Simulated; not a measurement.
**Run report: CdS, band-structure calculation**

CdS (2 atoms in the cell), computed with DFT, r2SCAN, plane waves, PAW, no spin polarisation.

The structure was built on a prototype by a generator. The geometry comes from this level: r2SCAN (a point of a series of strains). It belongs to a series of runs on one base structure; here: shear_xy strain +4.2%.

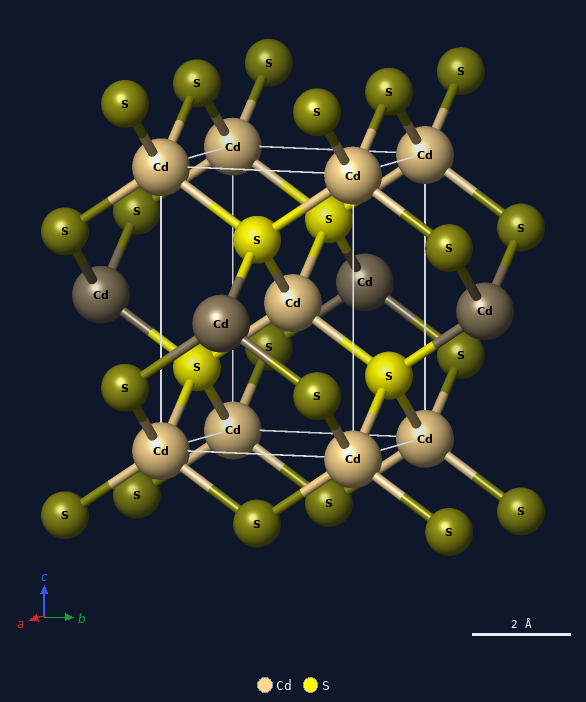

*The structure (ball-and-stick view of the cell 2 times as large as that of the calculation, set on its symmetry axes, seen slightly off an axis; neighbours outside the cell are drawn fainter).*

Summary:

| quantity | value |
| --- | --- |
| outcome | converged |
| space group (tolerance 0.01 Å) | Imm2 (44) |
| electrons treated | 26 |
| free energy | −9175.6032 eV |
| Fermi energy | 6.404 eV |
| gap on the k-point mesh | 1.45 eV |
| pressure | −0.05 GPa |
| largest force (length of the vector) | 0.002 eV/Å |
| hardware | 4 threads of Arm Neoverse V2, 24 GiB of memory available, shared host |
| wall time | 5.5 s (CPU time 21 s) |
| peak memory | 0.56 GiB |

The input:
```yaml
crystal:
  lattice:
    - [0.0611356687, 2.9392148426, 2.9392148426]
    - [2.9392148426, 0.0611356687, 2.9392148426]
    - [3.0003505114, 3.0003505114, 1.0e-10]
  atoms:
    - { symbol: Cd, position: [0.0045966374, 0.0045966374, -0.0045966374] }
    - { symbol: S, position: [0.2454033626, 0.2454033626, 0.2545966374] }
kpoints:
  mp_grid: { grid: [8, 8, 8] }
  band_path:
    path:
      - [0.0, 0.0, 0.0]
      - [-0.5, -0.5, 0.0]
      - [-0.375, -0.375, 0.25]
      - [-0.375, 0.0, 0.375]
      - [0.0, 0.0, 0.5]
      - [-0.5, -0.25, 0.25]
    npoints: 1
hamiltonian:
  xc: r2scan
scf:
  occupations: { method: fixed }
  n_extra_bands: 4
output:
  forces: true
  stress: true
  eigenvalues: true
  write_density: true
  write_potential: true
  elf: true
  volumetric_format: npy
```

Command:
```bash
dft run input.yaml --threads 4 --pin off --max-ram 3686MiB --backend cpu --events-out ev --progress --plain --runs-dir out
```

Log:
```
scf.n_extra_bands = 4 over 13 filled bands (N_el = 26.0): the run solves 17 bands
Engine: dft, aarch64-unknown-linux-gnu
Pseudopotentials: kind: paw
Pseudopotential: Cd, paw, valence charge 20, recommended cutoff 500 eV (meta_gga), Cd.paw
Pseudopotential: S, paw, valence charge 6, recommended cutoff 500 eV (meta_gga), S.paw
Functional definition: r2SCAN
  parameter k0 = 0.174
  parameter k1 = 0.065
  parameter a1 = 4.9479
  exchange = r2scan_x(k0 = k0, k1 = k1, a1 = a1)
  correlation = r2scan_c
Crystal: 2 atoms, lattice volume = 50.762 Å³
Basis set: ecut = 500 eV, 1295 PW (Γ), exchange–correlation on 128×128×128 points (64 copies of the dense FFT grid, shifted against one another)
Bands: 17, of which v1, the nominal top of the filled ones, is band 13 counted from 1 (12 counted from 0)
Symmetry: 4 space group operations
Space group: Imm2 (ITA 44), of the structure as read, at distance tolerance 3.7e-5 Å
k-points: 95 of 512 (time reversal used)
Non-local potential: Cd, projectors of the file, l = 0: 3, l = 1: 2, l = 2: 2, l = 3: 1
Non-local potential: S, projectors of the file, l = 0: 2, l = 1: 2, l = 2: 2
PAW form: soft (Blöchl's): semilocal exchange-correlation on the pseudo side does not see the compensation charge
PAW frozen core: Cd, regenerated for the run's functional (the file was generated under x = pbe(κ = 0.804, μ = 0.2195149727645171), c = pbe(β = 0.06672455060314922))
PAW frozen core: S, regenerated for the run's functional (the file was generated under x = pbe(κ = 0.804, μ = 0.2195149727645171), c = pbe(β = 0.06672455060314922))
PAW one-centre angular grid: Cd, 590 points (default); XC on 160 Gauss nodes
PAW one-centre angular grid: S, 302 points (default); XC on 160 Gauss nodes
Initial density: superposition of atomic densities (neutral atoms: chi_scale 0, normalization atom), corrected by the library's trained network
Initial wavefunctions: pseudopotential atomic-orbital guess
Functional: x = r2scan, c = r2scan; τ floored in thin density (d = 2e-4 eV/Å³)
SCF iter   1: F=—  HF=-9175.591837 eV  |F-HF|=—  |Δ(HF+E_count)|=         —  Δρ=5.94e-3  dr2=9.49e-3  dr2_τ=1.59e-2  ethr=1.77e-3  ⟨swp⟩=4.9  Hψ=7024  notcnv=0  defer=185
preconditioner: auto → none  [insulator: Δε(μ)=1.421 eV  Ē_g=12.990 eV  n_scr=14 (ndim 8)  ℏωp=22.1 eV  f_vac=0.137  ε∞_Penn≈3.9]
SCF iter   2: F=—  HF=-9175.602390 eV  |F-HF|=—  |Δ(HF+E_count)|=   1.06e-2  Δρ=3.05e-3  dr2=2.02e-3  dr2_τ=4.33e-4  ethr=3.65e-5  ⟨swp⟩=3.4  Hψ=3677  notcnv=0  defer=190
SCF iter   3: F=—  HF=-9175.603094 eV  |F-HF|=—  |Δ(HF+E_count)|=   7.04e-4  Δρ=1.30e-3  dr2=4.55e-4  dr2_τ=4.89e-5  ethr=7.77e-6  ⟨swp⟩=2.4  Hψ=2521  notcnv=0  defer=190
SCF iter   4: F=—  HF=-9175.603207 eV  |F-HF|=—  |Δ(HF+E_count)|=   1.13e-4  Δρ=6.14e-5  dr2=8.96e-7  dr2_τ=1.89e-7  ethr=1.75e-6  ⟨swp⟩=3.0  Hψ=3040  notcnv=0  defer=190
SCF iter   5: F=—  HF=-9175.603206 eV  |F-HF|=—  |Δ(HF+E_count)|=   1.14e-6  Δρ=1.70e-5  dr2=7.43e-8  dr2_τ=1.52e-8  ethr=3.45e-9  ⟨swp⟩=2.0  Hψ=2470  notcnv=0  defer=6
SCF iter   6: F=-9175.603206 eV  HF=-9175.603206 eV  |F-HF|=4.69e-10  |Δ(HF+E_count)|=   8.86e-8  Δρ=2.38e-6  dr2=2.75e-9  dr2_τ=7.74e-10  ethr=2.86e-10  ⟨swp⟩=8.1  Hψ=11425  notcnv=0
SCF 1 converged in 6 iterations: F = -9175.603206 eV  dr2 = 2.75e-9
  greatest PAW one-centre occupation: 1.002 electrons in one spin orbital (limit 2), on the Cd atom at site 0 (counted from 0), in its partial waves of l = 1
NSCF: frozen V_eff on 6 k-points
SCF converged after 6 iterations
Free energy (F): -9175.603206 eV
Harris-Foulkes:  -9175.603206 eV  (|F-HF|=4.69e-10)
Internal energy: -9175.603206 eV  (E = F + TS)
E sigma→0 (E₀):  -9175.603206 eV
Fermi energy:    6.404375 eV
--- Per-component energies (eV) ---
  E_band       = -540.834449
  E_kinetic    = 611.690155
  E_local      = -4048.018310  (includes V_loc(G=0)·N_el)
  E_nonlocal   = 63.151952
  E_hartree    = 1858.712605
  E_xc         = -259.867059
  E_vxc        = -340.084443  (∫ρ·V_xc dr)
  E_paw        = -4715.923571  (= ΣΔE_a)
  E_vpaw       = -566.724449  (= ΣTr[D̂ρ^β])
  E_aug_tail   = 0.000007  (compensation charges beyond the density's cutoff)
  E_vtau       = 21.724959  (kinetic-family band-sum trace: ∫τ·v_τ [+ j·A + Jᵃ·Aᵃ] dr)
  E_ewald      = -2684.674447
  E_core_change = -0.674537  (= ΣΔE_core)
  E_smearing   = -0.000000  (= −TS)
  E_closure    = 0.000000  (closes the sum)
  Σ components = -9175.603206   (vs F -9175.603206, Δ=0.00e0)
--- Forces (eV/Å), atoms counted from 1 ---
  atom   1  Cd    -0.00000000    -0.00000000     0.00153183
  atom   2  S      0.00000000     0.00000000    -0.00153040
  max |Σ_I F_I| component: 1.43e-6 eV/Å
--- Stress (GPa, compression-positive) ---
       -0.040841      -1.083794      -0.000000
       -1.083794      -0.040841      -0.000000
       -0.000000      -0.000000      -0.058270
  P = ⅓ Tr σ = -0.0467 GPa (-0.467 kbar)
--- Band table (eV; the first three rows and the last of 95) ---
  k-point 0: bands = ["-97.7165", "-57.8815", "-57.8793", "-57.8775", "-6.3931", "-1.6038", "-1.5937", "-1.5784", "-1.1240", "-1.1221", "6.2434", "6.3138", "6.4044", "7.8499", "13.1473", "13.4139", "13.6645"]
  k-point 1: bands = ["-97.7165", "-57.8815", "-57.8794", "-57.8776", "-6.3352", "-1.5780", "-1.5582", "-1.5407", "-1.1253", "-1.1218", "5.2932", "6.1768", "6.2943", "8.6576", "12.9820", "13.5455", "13.8342"]
  k-point 2: bands = ["-97.7165", "-57.8815", "-57.8795", "-57.8777", "-6.1943", "-1.5282", "-1.5142", "-1.3475", "-1.1223", "-1.1145", "3.8203", "5.9122", "6.0433", "9.5490", "12.9541", "13.8972", "14.0586"]
  k-point 94: bands = ["-97.7165", "-57.8817", "-57.8799", "-57.8778", "-5.8597", "-1.3652", "-1.2617", "-1.2440", "-1.0402", "-0.6856", "2.4562", "4.3211", "4.6671", "10.0848", "11.1910", "15.9746", "17.6858"]
```

File bands.tsv:
```
# k_distance	band_0	band_1	band_2	band_3	band_4	band_5	band_6	band_7	band_8	band_9	band_10	band_11	band_12	band_13	band_14	band_15	band_16
# fermi_ev = 6.404375
# lock_threshold_ev = 1e-6
# [0, 0, 0] at k_distance = 0.000000
# [-0.5, -0.5, 0] at k_distance = 1.068854
# [-0.375, -0.375, 0.25] at k_distance = 1.439051
# [-0.375, 0, 0.375] at k_distance = 2.102960
# [0, 0, 0.5] at k_distance = 2.766868
# [-0.5, -0.25, 0.25] at k_distance = 3.522907
# levels_relative_to = fermi_ev
# free_energy_ev = -9175.603206
# largest_residual_norms_ev = 6.456e-4 4.834e-4 4.209e-4 4.085e-4 6.581e-4 2.357e-4 3.496e-4 3.145e-4 2.609e-4 4.558e-4 1.194e-3 1.552e-3 1.931e-3 1.377e-3 8.701e-4 8.224e-4 1.993e-3
0.000000	-104.120867	-64.285850	-64.283684	-64.281918	-12.797517	-8.008170	-7.998069	-7.982813	-7.528329	-7.526445	-0.160961	-0.090577	0.000000	1.445546	6.742950	7.009509	7.260078
1.068854	-104.120853	-64.286083	-64.284267	-64.282171	-12.264074	-7.769623	-7.666032	-7.648387	-7.444564	-7.089999	-3.948131	-2.083315	-1.737233	3.680444	4.786649	9.570267	11.281440
1.439051	-104.120845	-64.286041	-64.284173	-64.282243	-12.280236	-7.787675	-7.717496	-7.615237	-7.480051	-6.988063	-3.939505	-2.648355	-1.412508	4.819802	5.452123	8.827156	9.562401
2.102960	-104.120840	-64.286333	-64.283963	-64.282223	-12.271633	-7.796786	-7.713969	-7.610558	-7.483625	-6.972987	-3.902099	-2.559035	-1.566797	4.522550	5.731781	8.757343	9.447557
2.766868	-104.120860	-64.285954	-64.283991	-64.282236	-12.398821	-7.878416	-7.872567	-7.503027	-7.487412	-7.186402	-4.439440	-0.835599	-0.689896	3.490390	7.457935	7.534214	7.681314
3.522907	-104.120840	-64.286230	-64.284095	-64.282205	-12.263108	-7.771164	-7.742544	-7.564572	-7.518105	-6.922472	-3.865305	-2.328393	-2.185212	5.492285	5.900210	7.640674	8.398506
```

File rho_z.tsv:
```
# z_ang	rho[e/angstrom^3]
# format = dft-planar-average/11
# lattice	0.061135669	2.939214843	2.939214843
# lattice	2.939214843	0.061135669	2.939214843
# lattice	3.000350511	3.000350511	0.000000000
# sites	2
# site	48	-0.000000000	-0.000000000	0.027021010
# site	16	1.500175256	1.500175256	1.442586412
0.000000	1.511200e0
0.132598	1.461366e0
0.265196	1.308722e0
0.397794	1.096728e0
0.530392	8.742271e-1
0.662990	6.789444e-1
0.795588	5.297888e-1
0.928186	4.280929e-1
1.060784	3.642821e-1
1.193382	3.254411e-1
1.325980	3.001311e-1
1.458578	2.796252e-1
1.591176	2.577167e-1
1.723774	2.312471e-1
1.856372	2.006065e-1
1.988970	1.687076e-1
2.121568	1.390251e-1
2.254166	1.140561e-1
2.386764	9.484293e-2
2.519362	8.144260e-2
2.651960	7.376427e-2
2.784558	7.232586e-2
2.917156	7.879510e-2
3.049754	9.696894e-2
3.182352	1.348827e-1
3.314950	2.061363e-1
3.447548	3.268580e-1
3.580146	5.075118e-1
3.712744	7.432038e-1
3.845342	1.007981e0
3.977940	1.257111e0
4.110538	1.438582e0
```

File v_z.tsv:
```
# z_ang	v_es[eV]	v_tot[eV]
# format = dft-planar-average/11
# xc	r2scan
# density_cutoff_ev	2000
# datasets	Cd=:simpson_from_first_knot:soft:shift=0	S=:simpson_from_first_knot:soft:shift=0
# lattice	0.061135669	2.939214843	2.939214843
# lattice	2.939214843	0.061135669	2.939214843
# lattice	3.000350511	3.000350511	0.000000000
# sites	2
# site	48	-0.000000000	-0.000000000	0.027021010
# site	16	1.500175256	1.500175256	1.442586412
0.000000	2.543387e0	-9.861404e0
0.132598	1.968798e0	-1.074966e1
0.265196	1.330024e0	-1.153289e1
0.397794	7.389366e-1	-1.213283e1
0.530392	3.728039e-1	-1.236490e1
0.662990	3.563081e-1	-1.213418e1
0.795588	6.951503e-1	-1.152772e1
0.928186	1.306389e0	-1.059007e1
1.060784	2.074868e0	-9.402531e0
1.193382	2.885834e0	-8.144140e0
1.325980	3.668381e0	-6.883672e0
1.458578	4.470795e0	-5.575952e0
1.591176	5.424341e0	-4.131370e0
1.723774	6.574310e0	-2.479018e0
1.856372	7.821012e0	-7.076659e-1
1.988970	8.964207e0	9.544401e-1
2.121568	9.824923e0	2.327210e0
2.254166	1.034717e1	3.312031e0
2.386764	1.059478e1	3.918225e0
2.519362	1.064107e1	4.245549e0
2.651960	1.051519e1	4.294194e0
2.784558	1.023367e1	4.009837e0
2.917156	9.771458e0	3.465527e0
3.049754	9.090584e0	2.671292e0
3.182352	8.238576e0	1.500961e0
3.314950	7.323088e0	8.468262e-4
3.447548	6.435327e0	-1.651066e0
3.580146	5.619807e0	-3.350037e0
3.712744	4.881850e0	-4.980949e0
3.845342	4.213153e0	-6.459967e0
3.977940	3.607516e0	-7.770956e0
4.110538	3.063370e0	-8.889250e0
```

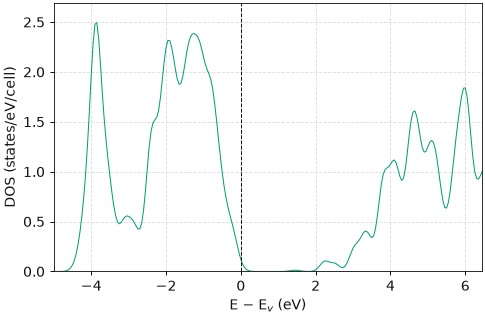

*Density of states (the curve is built from the levels of the k mesh with Gaussians 0.3 eV wide, which also blur the band edges), with energies from the valence-band top.*

There is a gap of 1.45 eV on the k-point mesh. Small ripples come from the finite k-point mesh.

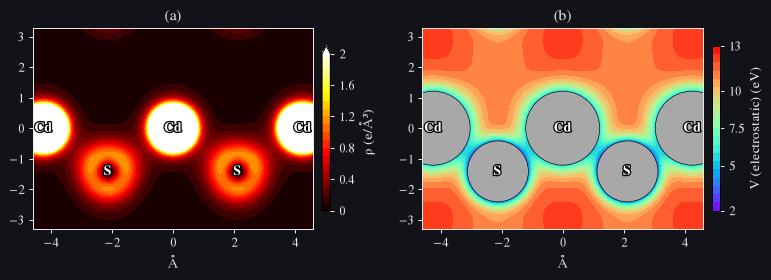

*(a) valence electron density; (b) electrostatic potential energy of an electron on the (100) plane of the conventional cell. Grey discs, where drawn, cover atomic cores.*

The plane passes through Cd and S nuclei. Cd–S (2.55 Å): the density is about 0.4 e/Å³ at the midpoint. Away from the nuclei the density in this plane falls to 0.01 e/Å³ at its lowest. Outside the cores the potential energy rises away from the atoms and is highest about 2.4 Å from the nearest atoms; outside the discs it spans about 10 eV, and its zero is arbitrary. The fields are those of the smooth PAW valence density.

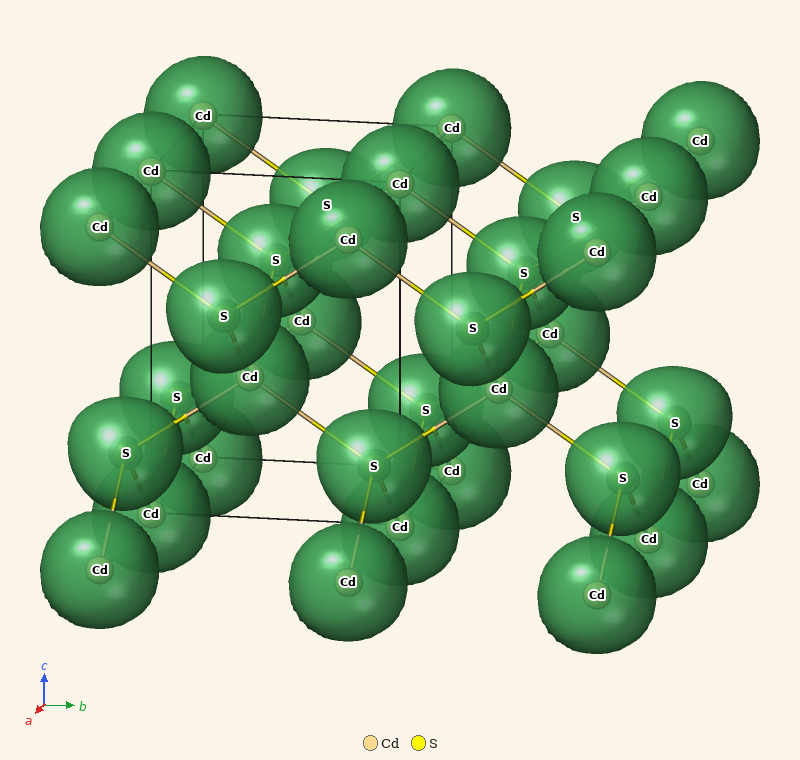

*Isosurface of the valence electron density at 0.6 e/Å³ (green), seen slightly off an axis. Sticks mark near contacts. The outline is the cell set on symmetry axes.*

At this value the density breaks into separate islands; it holds about 75 % of the electrons treated as valence (semicore included). It is pinched off along the Cd–S (2.54 Å) contacts. On the grid the lowest density along these lines, outside the cores, is 0.4 e/Å³ (Cd–S, 2.54 Å).
